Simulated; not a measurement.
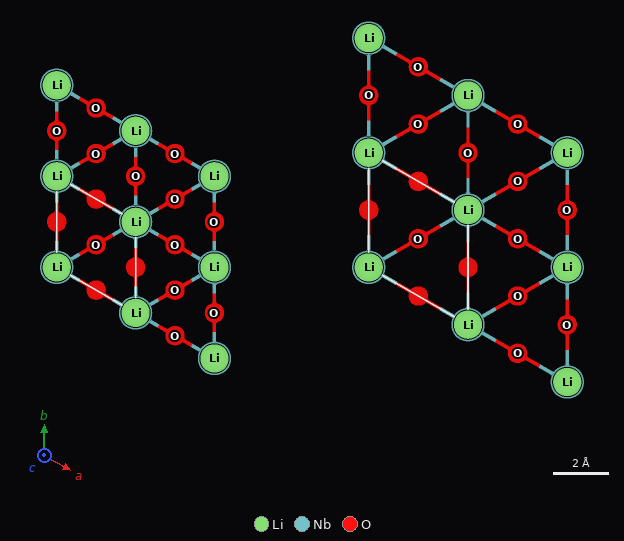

Two geometries of crystalline LiNbO₃ (a generated structure, set up in P6/mmm) (coarse preliminary run), drawn at one scale. One is the start of a relaxation, the other its converged end. A ball-and-stick model of the cell of the calculation, repeated 2 × 2 × 1 with one cell outlined, seen along the c axis.

Theory: DFT PBE, scalar-relativistic, plane waves, PAW. Settings: plane-wave cutoff 420 eV; k-point mesh 6 × 6 × 4; occupations gaussian; smearing width 0.1 eV; no spin polarisation; cell and atoms relaxed; force threshold 0.04 eV/Å; at most 70 steps.

Q: Which of the two is the end point?

A: The right one is the relaxed one. The energy falls by 19.487 eV per cell of the calculation in 10 accepted moves (13 points after the start). All forces vanish by symmetry, so only the cell relaxes. Pressure: 201.38 GPa at the start and 0.02 GPa at the end. The SCF was repeated 3 times at an unchanged geometry on a basis and grid sized afresh for the cell, which shifted the energy by 0.942 eV per cell of the calculation at most. The atoms keep their places relative to the cell (all moves are under 0.005 Å). The volume changes by +51.9 %, with a = b 3.331 → 4.193 Å (+25.9 %), c 5.872 → 5.629 Å (−4.1 %). Among the contacts that change: Nb–O 1.666 → 2.097 Å, O–O 1.666 → 2.097 Å, Li–Nb 2.936 → 2.815 Å. The space group stays P6/mmm (No. 191).

Limits of the set-up: without a dispersion correction the spacing of layers or molecules that only dispersion holds together is unreliable.

The PBE cell relaxation behind this (5 atoms in its input) needed 25 s of wall time on one thread of Arm Neoverse V2, with a peak memory of 0.36 GiB. Command: `dft run input.yaml --threads 1 --pin off --max-ram 2560MiB --backend cpu --events-out ev --progress --plain --runs-dir out`. The host was shared with other jobs. The program was a development build.
